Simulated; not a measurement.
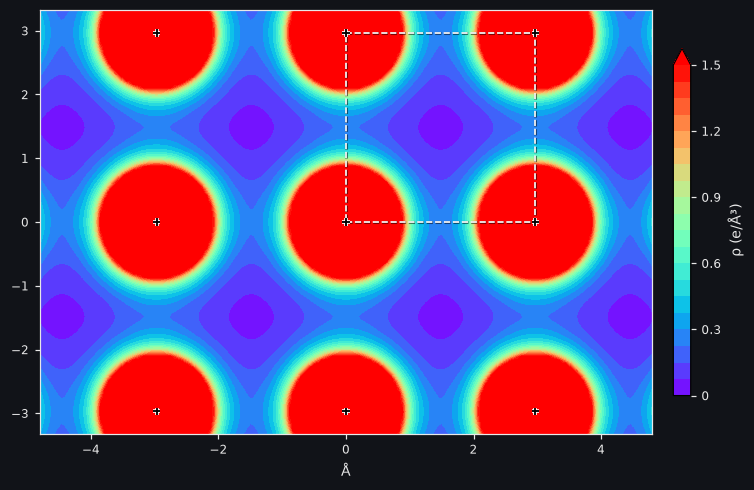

The valence charge density (pseudo) on a plane through atoms (crosses mark nuclei in the plane).

All numbers below come from DFT, LDA (PW92), plane waves (420 eV) with PAW, scalar-relativistic.

Candidates:
A. Hg, a = 2.97 Å, b = 2.97 Å, c = 2.97 Å, α = 90.00°, β = 90.00°, γ = 90.00°. Space group Pm-3m; set up as Hg, simple cubic; a generated structure, not necessarily the stable one; changed on purpose from its base cell (volume × 1.08); computed pressure about −3 GPa in this cell.
B. Be, a = 2.14 Å, b = 2.14 Å, c = 3.36 Å, α = 89.99°, β = 90.01°, γ = 119.99°. Space group P6₃/mmc; set up as Be, beta-Sn type; a generated structure, not necessarily the stable one; changed on purpose from its base cell (volume × 0.88); computed pressure about 21 GPa in this cell.
C. F, a = 4.91 Å, b = 3.05 Å, c = 6.12 Å, α = 90.00°, β = 90.84°, γ = 90.00°. Space group C2/c; set up as F, solid alpha-F2; a base cell at its own volume.

### Which system is this?

Candidate A: Hg on the (001) plane of the conventional cell, which holds Hg. Hg–Hg (2.97 Å): ρ at the midpoint is about 0.23 e/Å³.

Run times: 3 timed runs behind this needed 2.7 to 18 s of wall time each, on 2 threads (processor not recorded). The program was a development build.
